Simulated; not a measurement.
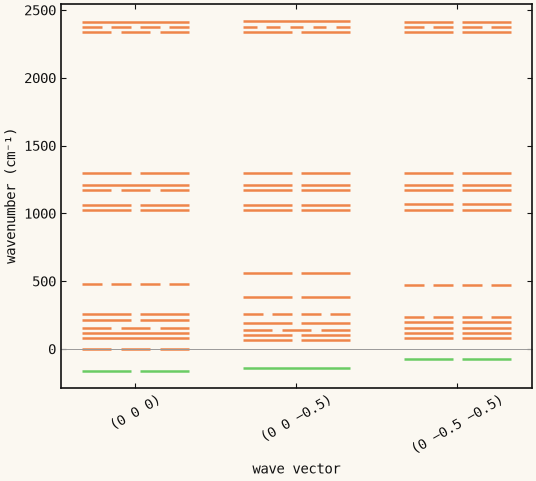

The plot gives the computed phonon frequencies at several wave vectors (in fractions of the reciprocal vectors of the given cell) for LiBH₄, space group Fdd2 (No. 43) (cell built by us, not taken from a database). Imaginary frequencies are drawn as negative.

Structure:
```
CELL_PARAMETERS angstrom
0.00000 4.03277 6.31615
2.09987 0.00000 6.31615
2.09987 4.03277 0.00000
ATOMIC_POSITIONS crystal
Li 0.78012 0.78012 0.21988
Li 0.03012 0.03012 0.46988
B 0.19638 0.19638 0.80362
B 0.44638 0.44638 0.05362
H 0.02490 0.47909 0.75946
H 0.47909 0.02490 0.73654
H 0.12126 0.66087 0.24751
H 0.66087 0.12126 0.97036
H 0.00249 0.27964 0.12874
H 0.27964 0.00249 0.58913
H 0.49054 0.51346 0.22510
H 0.51346 0.49054 0.77091
```

Computed with an electronic-structure code: harmonic phonon frequencies at the irreducible points of a q mesh with atoms at rest in the given cell, q in fractions of the reciprocal cell vectors, no long-range term at q = 0, imaginary frequencies are negative, the first points where there are many; plane waves with PAW datasets. Level: PBE, no spin polarisation.

| setting | value |
| --- | --- |
| wave cutoff | 420 eV |
| k mesh | 6×6×6 |
| occupations | fixed |
| pressure | 0 GPa |
| phonon method | linear response |
| q mesh | 2×2×2 |

What do the frequencies say about stability?

Answer. Five modes are imaginary at (0 0 0), (0 0 −0.5) and (0 −0.5 −0.5), the softest at 160.5i cm⁻¹, so the structure is dynamically unstable.

Where does the highest mode lie?

Answer. The highest mode among the wave vectors computed lies at 2418.4 cm⁻¹, at (0 0 −0.5) (at the zone centre itself the field of polar modes is left out).

Caveats: vibrations at or below zero.

Timing: the PBE phonon run behind this took 32 min of wall time on one thread of Arm Neoverse V1, with a peak memory of 1.4 GiB. Launch command: `dft run input.yaml --threads 1 --pin off --max-ram 2560MiB --backend cpu --events-out ev --progress --plain --runs-dir out`. The host was shared, so the time is rough. The program was a development build.
